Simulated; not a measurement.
System: CdI2-type MgI₂, space group P-3m1 (No. 164), 3 atoms in the cell, relaxed with r2SCAN+rVV10.

```cif
data_structure
_symmetry_space_group_name_H-M 'P-3m1'
_symmetry_Int_Tables_number 164
_cell_length_a 4.1572
_cell_length_b 4.1572
_cell_length_c 6.8733
_cell_angle_alpha 90.000
_cell_angle_beta 90.000
_cell_angle_gamma 120.000
_cell_volume 102.87
loop_
_atom_site_label
_atom_site_type_symbol
_atom_site_symmetry_multiplicity
_atom_site_Wyckoff_symbol
_atom_site_fract_x
_atom_site_fract_y
_atom_site_fract_z
_atom_site_occupancy
Mg1 Mg 1 a 0.00000 0.00000 0.00000 1
I1 I 2 d 0.33333 0.66667 0.24262 1
```

Computed with an electronic-structure code: PBE, built-in PAW set, no spin polarisation, no spin-orbit coupling, 12×12×4 k mesh, 420 eV cutoff, Fermi-Dirac smearing of 0.02 eV.

What does the calculation give for the electronic structure? The path is Γ–M–K–Γ–A–L–H–A|L–M|H–K.

A wide-gap semiconductor or insulator. The gap along this path is 3.51 eV and indirect, from the valence-band top at Γ to the conduction-band bottom between L and M; the smallest direct gap is 3.69 eV, at Γ. At L the lowest conduction band lies only 0.03 eV higher. The top valence level at Γ is a single band, not degenerate (spin aside). The next level lies only 0.08 eV lower. The top valence band spans 1.2 eV and the lowest conduction band 1.3 eV. The direct gaps are 5.13 eV at K, 4.24 eV at L and 4.10 eV at M.

Spin-orbit coupling is left out, which matters for I. LDA, GGA and most meta-GGA functionals understate gaps.

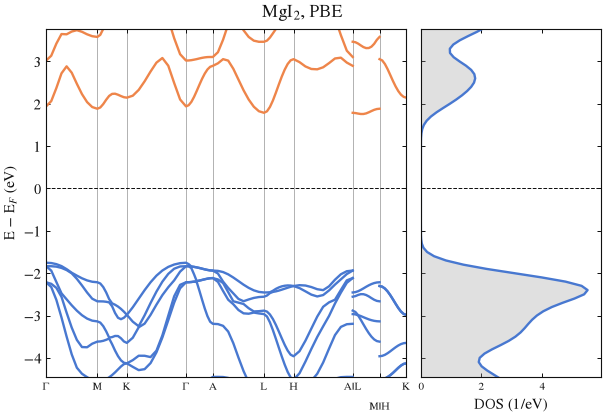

Band structure and density of states. Energies are counted from the Fermi level. The DOS curve is built from the levels of the k mesh with Gaussians 0.55 eV wide, which also blur the band edges; ripples of that width can come from the mesh.

Timing: the PBE band structure behind this (3 atoms in its input) took 9 s of wall time on 2 threads of Arm Neoverse V1, with a peak memory of 0.43 GiB. Launch command: `dft run input.yaml --threads 2 --pin off --max-ram 2211MiB --backend cpu --events-out ev --progress --plain --runs-dir out`. The host was shared, so the time is rough. The program was a development build.
